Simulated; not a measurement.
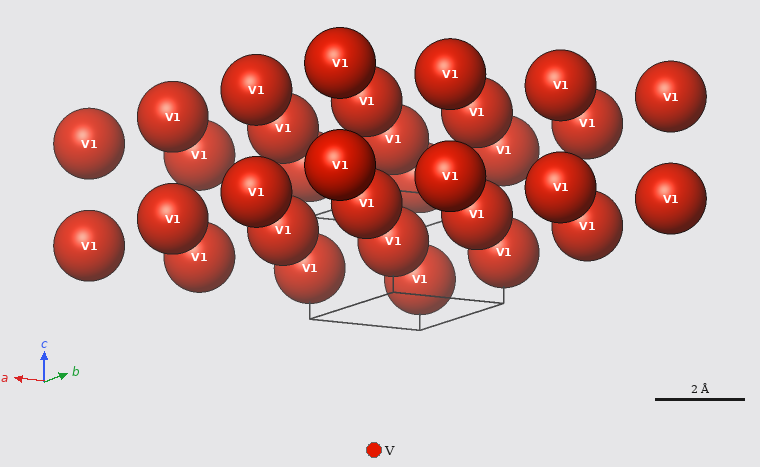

**Figure 1.** The starting structure (spheres-only view of the cell of the calculation, repeated 3 × 3 × 2, seen at an oblique angle; atoms are numbered from 1 in the order of the input). An atom can appear more than once, as a periodic image.

V: geometry relaxation

- system: V (1 atom in the cell)
- method: DFT PBE, scalar-relativistic, plane waves, PAW, no spin polarisation

The structure was made by a generator, so it may or may not be a known phase. Figures and captions count atoms from 1; the log counts them from 0 in places.

Input
```yaml
crystal:
  lattice:
    - [2.5907242724, 0.0, 0.0]
    - [-1.2953621362, 2.2436330341, 0.0]
    - [0.0, 0.0, 2.4434413637]
  atoms:
    - { symbol: V, position: [0.0, 0.0, 0.5] }
basis:
  ecutwfc: 420
kpoints:
  mp_grid: { grid: [24, 24, 22] }
hamiltonian:
  xc: pbe
scf:
  occupations: { method: gaussian, width: 0.1 }
output:
  forces: true
  stress: true
  eigenvalues: true
  write_density: true
  write_potential: true
  elf: true
  volumetric_format: npy
relax:
  adjacent_minimum: "off"
  f_tol: 0.01
  max_steps: 80
  cell: { stress_tol: 0.05 }
```

Run on 1 thread of Arm Neoverse N1, 98 GiB of memory available, shared host.

Launch command:
```bash
dft run input.yaml --threads 1 --pin off --max-ram 2560MiB --backend cpu --events-out ev --progress --plain --runs-dir out
```

What the program printed
```
Engine: dft, aarch64-unknown-linux-gnu
Pseudopotentials: kind: paw
Pseudopotential: V, paw, valence charge 13, recommended cutoff 420 eV (normal), V.paw
Functional definition: PBE
  parameter kappa = 0.804
  parameter beta = 0.06672455060314922
  exchange = pbe_x(kappa = kappa, mu = beta*pi^2/3)
  correlation = pbe_c(beta = beta)
Crystal: 1 atoms, lattice volume = 14.203 Å³
Basis set: ecut = 420 eV, 279 PW (Γ), exchange–correlation on 36×36×36 points (8 copies of the dense FFT grid, shifted against one another)
Bands: 11, of which v1, the nominal top of the filled ones, is band 7 counted from 1 (6 counted from 0)
Symmetry: 24 space group operations
Space group: P6/mmm (ITA 191), of the structure as read, at distance tolerance 2.4e-5 Å
k-points: 732 of 12672
Non-local potential: V, projectors of the file, l = 0: 3, l = 1: 2, l = 2: 3, l = 3: 1
PAW form: soft (Blöchl's): semilocal exchange-correlation on the pseudo side does not see the compensation charge
PAW one-centre angular grid: V, 590 points (default); XC on 64 Gauss nodes
Initial density: superposition of atomic densities (neutral atoms: chi_scale 0, normalization atom), corrected by the library's trained network
Initial wavefunctions: pseudopotential atomic-orbital guess
Functional: x = pbe(κ = 0.804, μ = 0.2195149727645171), c = pbe(β = 0.06672455060314922)
SCF iter   1: F=—  HF=-2911.936904 eV  |F-HF|=—  |Δ(HF+E_count)|=         —  Δρ=5.18e-3  dr2=9.99e-4  ethr=1.77e-3  ⟨swp⟩=4.1  Hψ=40287  notcnv=0
preconditioner: auto → none  [metal: Δε(μ)=0.008 eV  Ē_g=6.219 eV  σ=0.100 eV  W_gap=0.05  n_scr=2 (ndim 8)  ℏωp=22.0 eV  f_vac=0.000  D(μ)=1.05/eV (n_scr^D=8)  sad-step TF]
SCF iter   2: F=—  HF=-2911.936925 eV  |F-HF|=—  |Δ(HF+E_count)|=   2.11e-5  Δρ=3.02e-3  dr2=3.75e-4  ethr=7.68e-6  ⟨swp⟩=1.0  Hψ=13908  notcnv=0
SCF iter   3: F=—  HF=-2911.937011 eV  |F-HF|=—  |Δ(HF+E_count)|=   8.62e-5  Δρ=1.61e-4  dr2=2.48e-6  ethr=2.89e-6  ⟨swp⟩=1.0  Hψ=7903  notcnv=0
SCF iter   4: F=—  HF=-2911.937006 eV  |F-HF|=—  |Δ(HF+E_count)|=   4.92e-6  Δρ=1.54e-4  dr2=2.65e-6  ethr=1.91e-8  ⟨swp⟩=2.0  Hψ=11927  notcnv=0
iter 5 did not close the SCF: its close was put off for the readings that it lacked (scf_convergence_deferred on its scf_iter line)
SCF iter   5: F=-2911.937005 eV  HF=-2911.937005 eV  |F-HF|=3.84e-8  |Δ(HF+E_count)|=   8.16e-7  Δρ=2.21e-5  dr2=4.52e-8  ethr=1.91e-8  ⟨swp⟩=2.9  Hψ=12617  notcnv=0
SCF iter   6: F=-2911.937005 eV  HF=-2911.937005 eV  |F-HF|=4.73e-11  |Δ(HF+E_count)|=   1.04e-8  Δρ=3.64e-6  dr2=7.19e-10  ethr=3.48e-10  ⟨swp⟩=4.4  Hψ=37176  notcnv=0
SCF 1 converged in 6 iterations: F = -2911.937005 eV  dr2 = 7.19e-10
  greatest PAW one-centre occupation: 1.000 electrons in one spin orbital (limit 2), on the V atom at site 0 (counted from 0), in its partial waves of l = 0
relax step   1: F+E_penalty+E_count = -2911.93700543 eV  Δ(F+E_penalty+E_count) = +0.000e0 eV  max|allowed force component| = 0.000e0 eV/Å  Δτ_max = 0.0000 Å  P = -0.169 GPa  Ω = 14.203 Å³  (6 SCF iters, dr2 threshold 1.00e-7 eV, accepted)
Crystal: 1 atoms, lattice volume = 14.201 Å³
Initial density: handed on by an earlier stage of this run
Initial wavefunctions: those handed on with the density
iter 1 solved again at ethr=1.60e-6 eV; its pass at ethr=3.10e-3 eV (dr2=2.09e-4 eV) is discarded
SCF iter   1: F=—  HF=-2911.938828 eV  |F-HF|=—  |Δ(HF+E_count)|=         —  Δρ=1.44e-3  dr2=2.69e-4  ethr=1.60e-6  ⟨swp⟩=2.0  Hψ=51580  notcnv=0
preconditioner: auto → none  [metal: Δε(μ)=0.004 eV  Ē_g=6.224 eV  σ=0.100 eV  W_gap=0.02  n_scr=2 (ndim 8)  ℏωp=22.0 eV  f_vac=0.000  D(μ)=1.00/eV (n_scr^D=8)]
SCF iter   2: F=—  HF=-2911.938753 eV  |F-HF|=—  |Δ(HF+E_count)|=   7.44e-5  Δρ=5.19e-4  dr2=2.18e-5  ethr=1.60e-6  ⟨swp⟩=2.1  Hψ=10700  notcnv=0
SCF iter   3: F=—  HF=-2911.938748 eV  |F-HF|=—  |Δ(HF+E_count)|=   5.24e-6  Δρ=2.20e-4  dr2=4.08e-6  ethr=1.68e-7  ⟨swp⟩=2.4  Hψ=10933  notcnv=0
SCF iter   4: F=—  HF=-2911.938747 eV  |F-HF|=—  |Δ(HF+E_count)|=   7.11e-7  Δρ=8.26e-5  dr2=2.25e-7  ethr=3.14e-8  ⟨swp⟩=2.9  Hψ=12708  notcnv=0
SCF iter   5: F=-2911.938748 eV  HF=-2911.938748 eV  |F-HF|=9.64e-9  |Δ(HF+E_count)|=   1.66e-7  Δρ=1.41e-5  dr2=5.48e-9  ethr=7.69e-10  ⟨swp⟩=7.4  Hψ=44568  notcnv=0
SCF 2 converged in 5 iterations: F = -2911.938748 eV  dr2 = 5.48e-9
relax step   2: F+E_penalty+E_count = -2911.93874751 eV  Δ(F+E_penalty+E_count) = -1.742e-3 eV  max|allowed force component| = 0.000e0 eV/Å  Δτ_max = 0.0000 Å  P = -0.222 GPa  Ω = 14.201 Å³  energy of the carried Pulay correction = +3.575e-6 eV  (5 SCF iters, dr2 threshold 1.00e-7 eV, accepted)
Crystal: 1 atoms, lattice volume = 14.165 Å³
iter 1 solved again at ethr=6.11e-7 eV; its pass at ethr=3.10e-3 eV (dr2=7.94e-5 eV) is discarded
SCF iter   1: F=—  HF=-2911.939096 eV  |F-HF|=—  |Δ(HF+E_count)|=         —  Δρ=9.14e-4  dr2=1.05e-4  ethr=6.11e-7  ⟨swp⟩=2.1  Hψ=51748  notcnv=0
preconditioner: auto → none  [metal: Δε(μ)=0.004 eV  Ē_g=6.241 eV  σ=0.100 eV  W_gap=0.02  n_scr=2 (ndim 8)  ℏωp=22.1 eV  f_vac=0.000  D(μ)=0.98/eV (n_scr^D=8)]
SCF iter   2: F=—  HF=-2911.939067 eV  |F-HF|=—  |Δ(HF+E_count)|=   2.87e-5  Δρ=3.53e-4  dr2=9.33e-6  ethr=6.11e-7  ⟨swp⟩=2.2  Hψ=10518  notcnv=0
SCF iter   3: F=—  HF=-2911.939066 eV  |F-HF|=—  |Δ(HF+E_count)|=   1.23e-6  Δρ=1.60e-4  dr2=2.26e-6  ethr=7.18e-8  ⟨swp⟩=2.7  Hψ=12171  notcnv=0
SCF iter   4: F=—  HF=-2911.939066 eV  |F-HF|=—  |Δ(HF+E_count)|=   4.43e-7  Δρ=5.65e-5  dr2=1.02e-7  ethr=1.74e-8  ⟨swp⟩=3.0  Hψ=13012  notcnv=0
SCF iter   5: F=-2911.939066 eV  HF=-2911.939066 eV  |F-HF|=2.66e-9  |Δ(HF+E_count)|=   9.24e-8  Δρ=9.19e-6  dr2=3.72e-9  ethr=7.69e-10  ⟨swp⟩=7.0  Hψ=43789  notcnv=0
SCF 3 converged in 5 iterations: F = -2911.939066 eV  dr2 = 3.72e-9
relax step   3: F+E_penalty+E_count = -2911.93906565 eV  Δ(F+E_penalty+E_count) = -3.181e-4 eV  max|allowed force component| = 0.000e0 eV/Å  Δτ_max = 0.0000 Å  P = +0.146 GPa  Ω = 14.165 Å³  energy of the carried Pulay correction = +2.373e-5 eV  (5 SCF iters, dr2 threshold 1.00e-7 eV, accepted)
Crystal: 1 atoms, lattice volume = 14.183 Å³
iter 1 solved again at ethr=3.23e-9 eV; its pass at ethr=3.10e-3 eV (dr2=4.20e-7 eV) is discarded
SCF iter   1: F=—  HF=-2911.939063 eV  |F-HF|=—  |Δ(HF+E_count)|=         —  Δρ=6.89e-5  dr2=5.05e-7  ethr=3.23e-9  ⟨swp⟩=2.0  Hψ=51643  notcnv=0
preconditioner: auto → none  [metal: Δε(μ)=0.003 eV  Ē_g=6.232 eV  σ=0.100 eV  W_gap=0.02  n_scr=2 (ndim 8)  ℏωp=22.0 eV  f_vac=0.000  D(μ)=0.99/eV (n_scr^D=8)]
SCF iter   2: F=—  HF=-2911.939062 eV  |F-HF|=—  |Δ(HF+E_count)|=   1.41e-6  Δρ=4.25e-5  dr2=1.24e-7  ethr=3.23e-9  ⟨swp⟩=2.0  Hψ=12811  notcnv=0
SCF iter   3: F=-2911.939062 eV  HF=-2911.939062 eV  |F-HF|=2.58e-8  |Δ(HF+E_count)|=   1.69e-9  Δρ=1.73e-5  dr2=1.13e-8  ethr=6.57e-10  ⟨swp⟩=7.4  Hψ=44983  notcnv=0
SCF 4 converged in 3 iterations: F = -2911.939062 eV  dr2 = 1.13e-8
relax step   4: F+E_penalty+E_count = -2911.93906185 eV  Δ(F+E_penalty+E_count) = +3.806e-6 eV  max|allowed force component| = 0.000e0 eV/Å  Δτ_max = 0.0000 Å  P = -0.054 GPa  Ω = 14.183 Å³  energy of the carried Pulay correction = +1.450e-5 eV  (3 SCF iters, dr2 threshold 8.54e-8 eV, accepted)
Crystal: 1 atoms, lattice volume = 14.178 Å³
iter 1 solved again at ethr=2.71e-10 eV; its pass at ethr=3.10e-3 eV (dr2=3.52e-8 eV) is discarded
SCF iter   1: F=—  HF=-2911.939067 eV  |F-HF|=—  |Δ(HF+E_count)|=         —  Δρ=1.97e-5  dr2=4.48e-8  ethr=2.71e-10  ⟨swp⟩=2.0  Hψ=51609  notcnv=0
preconditioner: auto → none  [metal: Δε(μ)=0.003 eV  Ē_g=6.234 eV  σ=0.100 eV  W_gap=0.01  n_scr=2 (ndim 8)  ℏωp=22.1 eV  f_vac=0.000  D(μ)=0.99/eV (n_scr^D=8)]
SCF iter   2: F=-2911.939065 eV  HF=-2911.939065 eV  |F-HF|=2.06e-9  |Δ(HF+E_count)|=   1.45e-6  Δρ=6.19e-6  dr2=3.93e-9  ethr=8.03e-11  ⟨swp⟩=4.1  Hψ=37040  notcnv=0
SCF 5 converged in 2 iterations: F = -2911.939065 eV  dr2 = 3.93e-9
relax step   5: F+E_penalty+E_count = -2911.93906511 eV  Δ(F+E_penalty+E_count) = -3.261e-6 eV  max|allowed force component| = 0.000e0 eV/Å  Δτ_max = 0.0000 Å  P = -0.000 GPa  Ω = 14.178 Å³  energy of the carried Pulay correction = +1.691e-5 eV  (2 SCF iters, dr2 threshold 1.04e-8 eV, accepted)
Initial wavefunctions: pseudopotential atomic-orbital guess (no wavefunctions were taken with the density)
iter 1 solved again at ethr=8.97e-10 eV; its pass at ethr=3.10e-3 eV (dr2=1.17e-7 eV) is discarded
SCF iter   1: F=—  HF=-2911.939051 eV  |F-HF|=—  |Δ(HF+E_count)|=         —  Δρ=1.59e-5  dr2=6.93e-9  ethr=8.97e-10  ⟨swp⟩=2.9  Hψ=64007  notcnv=0
SCF iter   2: F=—  HF=-2911.939049 eV  |F-HF|=—  |Δ(HF+E_count)|=   1.41e-6  Δρ=9.45e-6  dr2=4.25e-9  ethr=5.33e-11  ⟨swp⟩=2.0  Hψ=12675  notcnv=0
SCF iter   3: F=—  HF=-2911.939049 eV  |F-HF|=—  |Δ(HF+E_count)|=   4.00e-9  Δρ=3.53e-6  dr2=4.76e-10  ethr=3.27e-11  ⟨swp⟩=2.3  Hψ=10724  notcnv=0
SCF iter   4: F=-2911.939049 eV  HF=-2911.939049 eV  |F-HF|=5.91e-12  |Δ(HF+E_count)|=  7.44e-10  Δρ=4.13e-7  dr2=6.44e-12  ethr=1.00e-12  ⟨swp⟩=3.4  Hψ=32642  notcnv=0
SCF 6 converged in 4 iterations: F = -2911.939049 eV  dr2 = 6.44e-12
relax step   6: F+E_penalty+E_count = -2911.93904930 eV  Δ(F+E_penalty+E_count) = +1.581e-5 eV  max|allowed force component| = 0.000e0 eV/Å  Δτ_max = 0.0000 Å  P = +0.001 GPa  Ω = 14.178 Å³  stress off target by 1.91e-3 GPa  SCF on the basis re-selected at this cell (its energy is not comparable with the rows above)  (4 SCF iters)
```

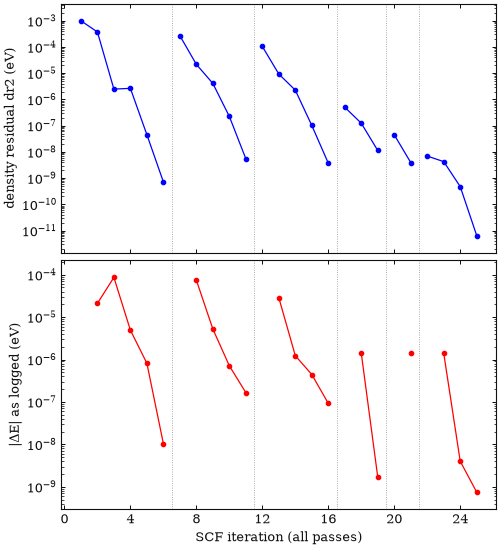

**Figure 2.** Convergence of the self-consistent field: density residual dr2 and size of the energy change against the SCF iteration. The dotted lines part the SCF passes of the relaxation: geometry steps, rejected trials and re-solves on a re-selected basis. The 6 passes take 2 to 6 iterations each, 25 in all.

```
basis re-selected at this cell: Δ(F+E_penalty+E_count) = +1.581e-5 eV, ΔP = +0.002 GPa vs the last step (what re-selecting the basis moved, of the pressure what is left beyond the Pulay correction that the steps carried, after the strain that the cell walked since its last selection, with what the two solves' SCF thresholds leave and, on support functions, any second-order correction that the steps lacked; it is no measure of the basis error at this ecutwfc). This SCF's stress stands 1.91e-3 GPa from its target on what of the cell is left free (relax.cell.stress_tol is 5.00e-2 GPa) and its largest allowed force component is 0.00e0 eV/Å (relax.f_tol is 1.00e-2 eV/Å): within both
SCF converged after 4 iterations
Free energy (F): -2911.939049 eV
Harris-Foulkes:  -2911.939049 eV  (|F-HF|=5.91e-12)
Internal energy: -2911.934121 eV  (E = F + TS)
E sigma→0 (E₀):  -2911.936585 eV
Entropy (-TS):   -0.004928 eV (-4.928 meV/atom)
Fermi energy:    15.914172 eV
--- Per-component energies (eV) ---
  E_band       = -157.036322
  E_kinetic    = 336.254523
  E_local      = -959.075471  (includes V_loc(G=0)·N_el)
  E_nonlocal   = -44.365367
  E_hartree    = 436.967194
  E_xc         = -130.103229
  E_vxc        = -164.913810  (∫ρ·V_xc dr)
  E_paw        = -1113.435432  (= ΣΔE_a)
  E_vpaw       = -198.870936  (= ΣTr[D̂ρ^β])
  E_aug_tail   = 0.000275  (compensation charges beyond the density's cutoff)
  E_ewald      = -1438.176615
  E_smearing   = -0.004928  (= −TS)
  E_closure    = 0.000000  (closes the sum)
  Σ components = -2911.939049   (vs F -2911.939049, Δ=0.00e0)
--- Forces (eV/Å), atoms counted from 1 ---
  atom   1  V      0.00000000    -0.00000000     0.00000000
  max |Σ_I F_I| component: 1.31e-31 eV/Å
--- Stress (GPa, compression-positive) ---
        0.001911      -0.000000       0.000000
       -0.000000       0.001911       0.000000
        0.000000       0.000000       0.000568
  P = ⅓ Tr σ = 0.0015 GPa (0.015 kbar)
--- Band table (eV; the first three rows and the last of 732) ---
  k-point 0: bands = ["-48.1820", "-21.4794", "-21.4794", "-21.4123", "9.2069", "13.5281", "16.1025", "16.1025", "19.2439", "19.2439", "33.4822"]
  k-point 1: bands = ["-48.1784", "-21.4773", "-21.4773", "-21.4367", "9.2693", "13.5771", "16.1136", "16.1136", "19.1975", "19.1975", "33.5312"]
  k-point 2: bands = ["-48.1676", "-21.5074", "-21.4713", "-21.4713", "9.4532", "13.7212", "16.1459", "16.1459", "19.0639", "19.0639", "32.5204"]
  k-point 731: bands = ["-47.8179", "-22.3581", "-21.9501", "-21.9501", "13.7656", "13.7656", "16.4493", "16.4493", "19.9305", "26.5114", "28.7116"]
--- Relaxed structure (5 steps of the walk, 5 accepted, 1 SCFs on fresh bases) ---
  F+E_penalty+E_count = -2911.93904930 eV   max|allowed force component| = 0.000e0 eV/Å   (the final SCF, on the basis selected at the relaxed cell)
  cell:  # Å, volume = 14.1778 Å³
    - [2.601391619342439, 0.0, -1.510908363940206e-33]
    - [-1.3006958096712196, 2.2528712275424905, 1.6068826107801097e-34]
    - [-1.4250130870898243e-33, -6.477332214044655e-34, 2.419172543198049]
  atoms:
    - { symbol: V, position: [4.276423536147513e-50, -2.1382117680737565e-50, 0.5000000000000001] }
```

Trajectory as extended XYZ (Å, eV, eV/Å), 6 frames, from step=1 to step=6
```
1
Lattice="2.5907 0.0000 0.0000 -1.2954 2.2436 0.0000 0.0000 0.0000 2.4434" Properties=species:S:1:pos:R:3:forces:R:3 step=1 energy=-2911.93701 pressure_GPa=-0.17
V     0.0000    0.0000    1.2217    0.0000   0.0000   0.0000
1
Lattice="2.5982 0.0000 0.0000 -1.2991 2.2501 0.0000 0.0000 0.0000 2.4291" Properties=species:S:1:pos:R:3:forces:R:3 step=2 energy=-2911.93875 pressure_GPa=-0.22
V     0.0000    0.0000    1.2145    0.0000   0.0000   0.0000
1
Lattice="2.6007 0.0000 0.0000 -1.3004 2.2523 0.0000 0.0000 0.0000 2.4181" Properties=species:S:1:pos:R:3:forces:R:3 step=3 energy=-2911.93907 pressure_GPa=0.15
V     0.0000    0.0000    1.2091    0.0000   0.0000   0.0000
1
Lattice="2.6018 0.0000 0.0000 -1.3009 2.2532 0.0000 0.0000 0.0000 2.4193" Properties=species:S:1:pos:R:3:forces:R:3 step=4 energy=-2911.93906 pressure_GPa=-0.05
V     0.0000    0.0000    1.2097    0.0000   0.0000   0.0000
1
Lattice="2.6014 0.0000 0.0000 -1.3007 2.2529 0.0000 0.0000 0.0000 2.4192" Properties=species:S:1:pos:R:3:forces:R:3 step=5 energy=-2911.93907 pressure_GPa=-0.00
V     0.0000    0.0000    1.2096    0.0000   0.0000   0.0000
1
Lattice="2.6014 0.0000 0.0000 -1.3007 2.2529 0.0000 0.0000 0.0000 2.4192" Properties=species:S:1:pos:R:3:forces:R:3 step=6 energy=-2911.93905 pressure_GPa=0.00
V     0.0000    0.0000    1.2096    0.0000   0.0000   0.0000
```

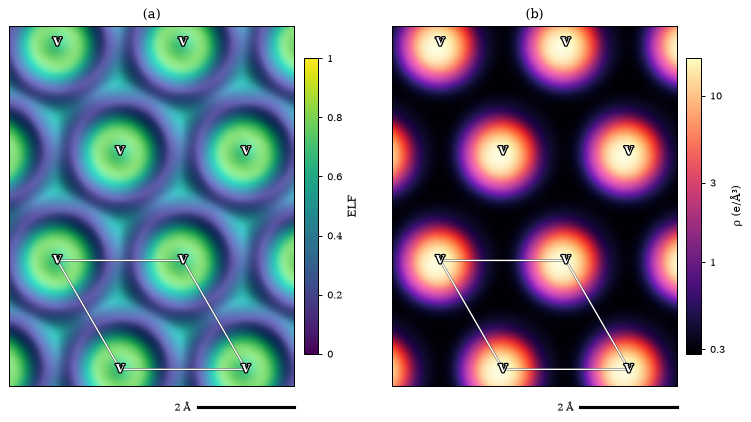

**Figure 3.** (a) ELF; (b) valence electron density on the (001) plane of the conventional cell. The section cuts through V sites. V–V (2.60 Å): the density is about 0.3 e/Å³ at the midpoint; the ELF is about 0.25 at the midpoint (no localised pair between them). Away from the nuclei the density in this plane falls to 0.28 e/Å³ at its lowest. The strong features right at V lie inside the PAW spheres (semicore, d or f shells) and say nothing about bonding. The plotted fields are those of the smooth pseudo-waves, so they aren't physical inside the PAW spheres.

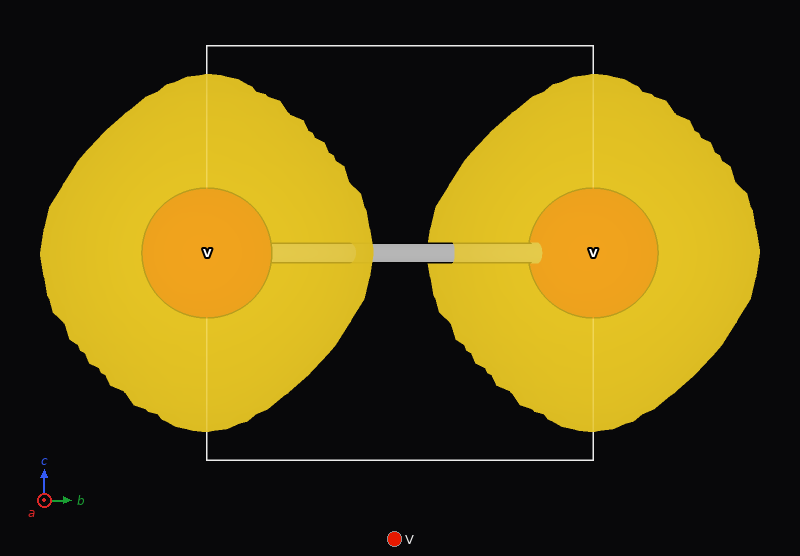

**Figure 4.** Isosurface of the valence charge density (pseudo) at 0.5 e/Å³ (yellow), seen along the a axis. Sticks mark near contacts. The outline is the cell set on symmetry axes. At this value the density breaks into separate islands; it holds about 80 % of the electrons treated as valence (semicore included). It is pinched off along the V–V (2.42 Å) and V–V (2.60 Å) contacts. On the grid the lowest density along these lines, outside the cores, is 0.41 e/Å³ (V–V, 2.42 Å) and 0.3 e/Å³ (V–V, 2.60 Å).

Results in brief

- outcome: converged
- space group (tolerance 0.01 Å): P6/mmm (191)
- electrons treated: 13
- free energy: −2911.9390 eV
- Fermi energy: 15.914 eV
- gap on the k-point mesh: none (metallic)
- pressure: 0.00 GPa
- final volume: 14.18 Å³
- largest force (length of the vector) at the end: under 0.001 eV/Å
- final cell: a = 2.601 Å, b = 2.601 Å, c = 2.419 Å, α = 90.00°, β = 90.00°, γ = 120.00°
- wall time: 75 s
- peak memory: 0.42 GiB

Notes

The run has no spin polarisation, so a magnetic state may lie lower.
